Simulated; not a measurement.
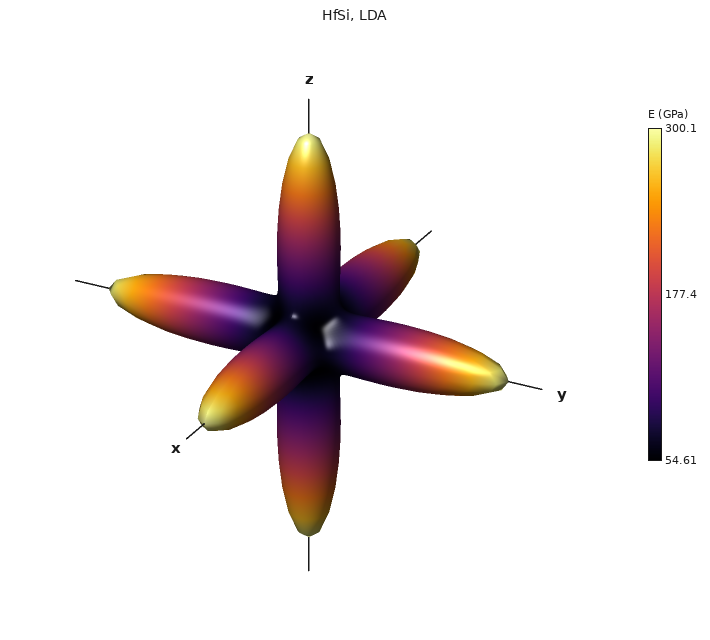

**Figure.** Young's modulus as a surface whose radius and colour give its value in each direction for HfSi, space group Fm-3m (No. 225) (cell built by us, not taken from a database).

Over all directions E runs from 55 to 300 GPa, a ratio of 5.5, a strong anisotropy. E is 300 GPa along x, y and z alike, and 55 GPa along the body diagonal x + y + z. The Hill averages are K = 129 GPa and G = 47 GPa, Poisson's ratio 0.34; K/G = 2.73, above Pugh's empirical 1.75, a sign of ductile behaviour in a metal.

How it was computed, with an electronic-structure code: elastic stress-strain coefficients at zero temperature from small strains of the given cell, Voigt order xx yy zz yz xz xy, Cartesian axes of the cell vectors; plane waves with PAW datasets, Γ-centred k mesh. Level: LDA, no spin polarisation.

- wave cutoff: 420 eV
- k mesh: 10×10×10
- occupations: Fermi–Dirac
- smearing width: 0.15 eV
- ions: relaxed
- strain amplitude: 0.005

Structure:
```xyz
2
Lattice="0.0000 2.6272 2.6272 2.6272 0.0000 2.6272 2.6272 2.6272 0.0000" Properties=species:S:1:pos:R:3 pbc="T T T"
Hf    0.0000    0.0000    0.0000
Si    2.6272    2.6272    2.6272
```

Note: metal sensitive to the k mesh.

Input of the run:
```
crystal:
  lattice:
    - [0.0, 2.6272, 2.6272]
    - [2.6272, 0.0, 2.6272]
    - [2.6272, 2.6272, 0.0]
  atoms:
    - { symbol: Hf, position: [0.0, 0.0, 0.0] }
    - { symbol: Si, position: [0.5, 0.5, 0.5] }
basis:
  ecutwfc: 420
kpoints:
  mp_grid: { grid: [10, 10, 10] }
hamiltonian:
  xc: lda
scf:
  occupations: { method: fermi_dirac, width: 0.15 }
output:
  forces: true
  stress: true
  eigenvalues: true
elastic:
  mode: relaxed_ion
  amplitude: 0.005
```

Run as:
```bash
dft run input.yaml --threads 4 --pin off --max-ram 12288MiB --backend cpu --events-out ev --progress --plain --runs-dir out
```

Cost: the LDA elastic-constant run behind this (2 atoms in its input) needed 17 s on 4 threads of virtual AMD Turin (Zen 5), with a peak memory of 0.48 GiB. The host was shared, so the time is rough. The program was a development build.
